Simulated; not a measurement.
A series of calculations on Rb

## 1. Relaxation

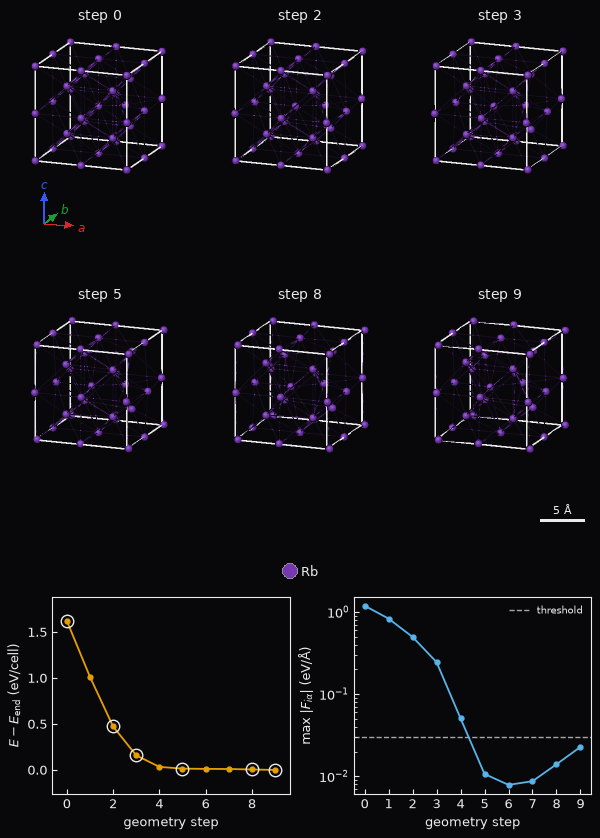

Frames of a relaxation of a defect cell of composition Rb, marked on the history of the run. A ball-and-stick model of the cell of the calculation (origin shifted), seen slightly off an axis.

It is an interstitial Rb in bcc Rb. The run was meant to prepare an end point of a later path (interstitial hop) calculation, from a guessed geometry.

Method: DFT PBE-D3(BJ), scalar-relativistic, plane waves, PAW. Set-up: plane-wave cutoff 420 eV; k-point mesh 2 × 2 × 2; occupations gaussian; smearing width 0.1 eV; no spin polarisation; atoms relaxed in a fixed cell; force threshold 0.03 eV/Å; at most 60 steps.

> Describe the path.

After 9 geometry steps the energy has fallen by 1.624 eV per cell of the calculation. Largest force component: 1.2 eV/Å at the start, 0.023 eV/Å at the end. The atom that moves furthest is a Rb atom (1.21 Å along [−1 −2 0]). The cell stays as it was. Some distances before and after: Rb–Rb 4.841 → 6.787 Å, Rb–Rb 4.841 → 6.540 Å, Rb–Rb 4.841 → 6.287 Å, Rb–Rb 4.841 → 6.050 Å. The run took 90 s on 4 threads of Intel(R) Xeon(R) Platinum 8488C (Sapphire Rapids) (shared host), peak memory 3 GiB. From step 0 to 2: Rb atoms move most (0.36 Å), energy −1.150 eV per cell of the calculation. From step 2 to 3: Rb atoms move most (0.20 Å), energy −0.315 eV per cell of the calculation. From step 3 to 5: a Rb atom moves most (0.33 Å), energy −0.145 eV per cell of the calculation. From step 5 to 8: a Rb atom moves most (0.30 Å), energy −9.1 meV per cell of the calculation. From step 8 to 9: a Rb atom moves most (0.19 Å), energy −4.9 meV per cell of the calculation.

```csv
step,"E − E(0), meV/atom","largest force component, eV/Å"
0,0.00,1.1924
1,-35.85,0.8306
2,-67.66,0.4964
3,-86.19,0.2456
4,-93.58,0.0507
5,-94.72,0.0107
6,-94.87,0.0079
7,-94.94,0.0087
8,-95.26,0.0140
9,-95.55,0.0228
```

## 2. Relaxation

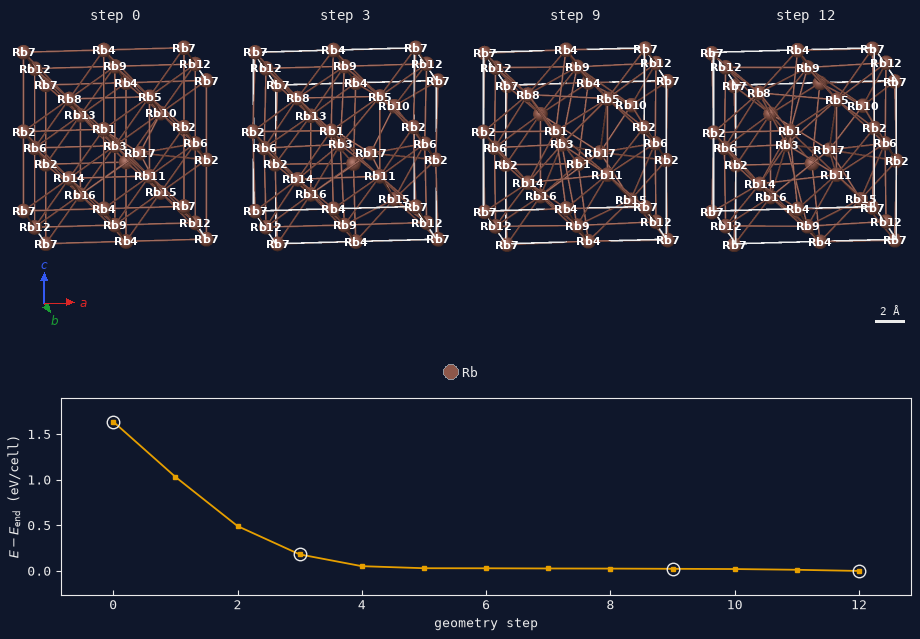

Frames of a relaxation of a defect cell of composition Rb, marked on the history of the run. Style: ball-and-stick. Shown: the cell of the calculation (origin shifted), from a free direction.

It is an interstitial Rb in bcc Rb. The run was meant to prepare an end point of a later path (interstitial hop) calculation, from a guessed geometry.

The calculation used DFT PBE-D3(BJ), scalar-relativistic, plane waves, PAW.

The input:
```yaml
crystal:
  lattice:
    - [11.18, 0.0, 0.0]
    - [0.0, 11.18, 0.0]
    - [0.0, 0.0, 11.18]
  atoms:
    - { symbol: Rb, position: [0.0, 0.0, 0.0] }
    - { symbol: Rb, position: [0.5, 0.0, 0.0] }
    - { symbol: Rb, position: [0.0, 0.5, 0.0] }
    - { symbol: Rb, position: [0.0, 0.0, 0.5] }
    - { symbol: Rb, position: [0.25, 0.25, 0.25] }
    - { symbol: Rb, position: [0.5, 0.5, 0.0] }
    - { symbol: Rb, position: [0.5, 0.0, 0.5] }
    - { symbol: Rb, position: [0.75, 0.25, 0.25] }
    - { symbol: Rb, position: [0.0, 0.5, 0.5] }
    - { symbol: Rb, position: [0.25, 0.75, 0.25] }
    - { symbol: Rb, position: [0.25, 0.25, 0.75] }
    - { symbol: Rb, position: [0.5, 0.5, 0.5] }
    - { symbol: Rb, position: [0.75, 0.75, 0.25] }
    - { symbol: Rb, position: [0.75, 0.25, 0.75] }
    - { symbol: Rb, position: [0.25, 0.75, 0.75] }
    - { symbol: Rb, position: [0.75, 0.75, 0.75] }
    - { symbol: Rb, position: [0.12029924, 0.74784347, 0.00063795] }
basis:
  ecutwfc: 420.0
kpoints:
  mp_grid: { grid: [2, 2, 2] }
hamiltonian:
  xc: pbe
  dispersion: d3bj
scf:
  occupations: { method: gaussian, width: 0.1 }
  lower_state_search: "off"
relax:
  f_tol: 0.03
  max_steps: 60
  adjacent_minimum: "off"
```

Run as
```bash
dft run input.yaml --threads 4 --pin off --max-ram 10240MiB --backend cpu --events-out ev --progress --plain --runs-dir out
```

Describe the path.

Answer. The energy falls by 1.637 eV per cell of the calculation in 12 geometry steps. Largest force component: 1.2 eV/Å at the start, 0.029 eV/Å at the end. Rb3 moves most: 1.38 Å along [−2 −1 0]. The cell doesn't change. Near-neighbour distances that change, for instance: Rb3–Rb10 4.841 → 6.909 Å, Rb3–Rb15 4.841 → 6.740 Å, Rb3–Rb6 5.590 → 4.447 Å, Rb1–Rb10 4.841 → 5.974 Å. Cost: 120 s on 4 threads of Intel(R) Xeon(R) Platinum 8488C (Sapphire Rapids), on a shared host, peak memory 3 GiB. From step 0 to 3: Rb atoms move most (0.54 Å), energy −1.456 eV per cell of the calculation. From step 3 to 9: Rb3 moves most (0.59 Å), energy −0.158 eV per cell of the calculation. From step 9 to 12: Rb17 moves most (0.49 Å), energy −23.3 meV per cell of the calculation.

```json
{"step": "0", "E − E(0), meV/atom": "0.00", "largest force component, eV/Å": "1.1769"}
{"step": "1", "E − E(0), meV/atom": "-35.63", "largest force component, eV/Å": "0.8264"}
{"step": "2", "E − E(0), meV/atom": "-67.38", "largest force component, eV/Å": "0.5022"}
{"step": "3", "E − E(0), meV/atom": "-85.64", "largest force component, eV/Å": "0.2397"}
{"step": "4", "E − E(0), meV/atom": "-93.24", "largest force component, eV/Å": "0.0691"}
{"step": "5", "E − E(0), meV/atom": "-94.56", "largest force component, eV/Å": "0.0136"}
{"step": "6", "E − E(0), meV/atom": "-94.60", "largest force component, eV/Å": "0.0080"}
{"step": "7", "E − E(0), meV/atom": "-94.72", "largest force component, eV/Å": "0.0089"}
{"step": "8", "E − E(0), meV/atom": "-94.80", "largest force component, eV/Å": "0.0120"}
{"step": "9", "E − E(0), meV/atom": "-94.94", "largest force component, eV/Å": "0.0116"}
{"step": "10", "E − E(0), meV/atom": "-95.08", "largest force component, eV/Å": "0.0170"}
{"step": "11", "E − E(0), meV/atom": "-95.57", "largest force component, eV/Å": "0.0259"}
{"step": "12", "E − E(0), meV/atom": "-96.31", "largest force component, eV/Å": "0.0288"}
```

## 3. Path

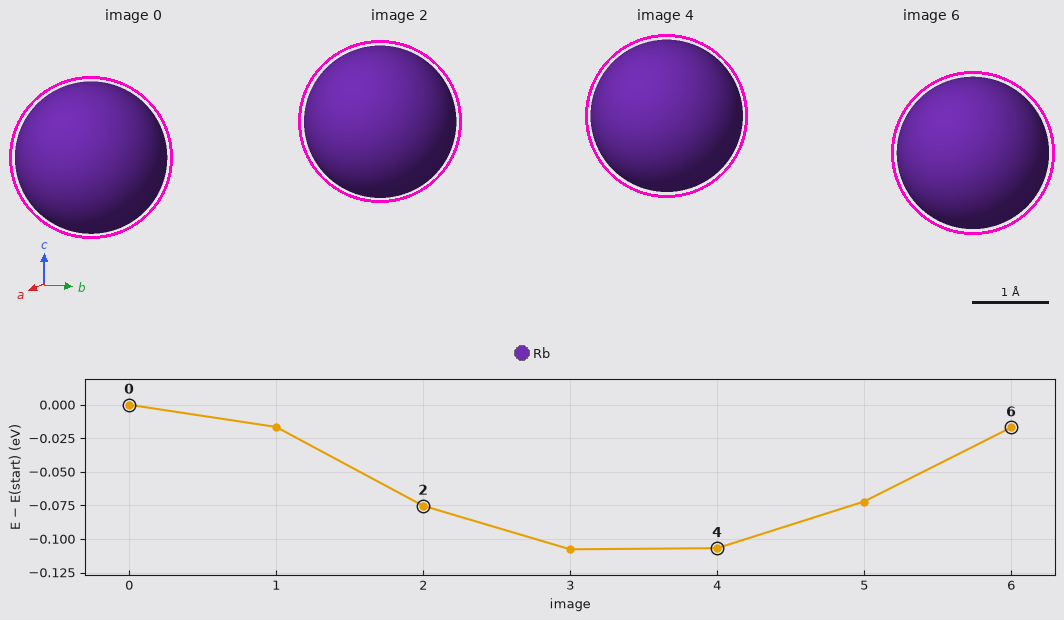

A search for the minimum-energy path of Rb with an interstitial Rb (17 atoms in the cell) by the nudged elastic band. Images are numbered from 0 (start) to 6 (end). A spheres-only model of the atoms within 3.6 Å of the middle of the path, seen slightly off an axis. The atoms that move most are ringed.

These are results of DFT PBE-D3(BJ), scalar-relativistic, plane waves, PAW, not measurements. Set-up: plane-wave cutoff 420 eV; k-point mesh 2 × 2 × 2; Gaussian smearing 0.1 eV; 5 movable images; climbing image; force threshold 0.03 eV/Å; iteration limit 41; starting path by straight interpolation.

Q: Describe the mechanism and the energy profile.

A: A Rb atom travels furthest, 1.29 Å from end to end, along [−3 2 0], on a path that bends up to 0.65 Å away from the straight line. It doesn't move alone: Rb (0.65 Å), Rb (0.90 Å), Rb (1.08 Å), Rb (0.83 Å) move with it. There is no barrier: the inner images dip to −0.108 eV relative to the start, below both ends (the end lies at −0.017 eV), so the ends aren't minima along this motion. The band converged in 21 iterations. The largest component of the band force went from 0.071 to 0.024 eV/Å.

Cost: 17 min on 4 threads of Intel(R) Xeon(R) Platinum 8488C (Sapphire Rapids), with other jobs on the host, peak memory 5.7 GiB.
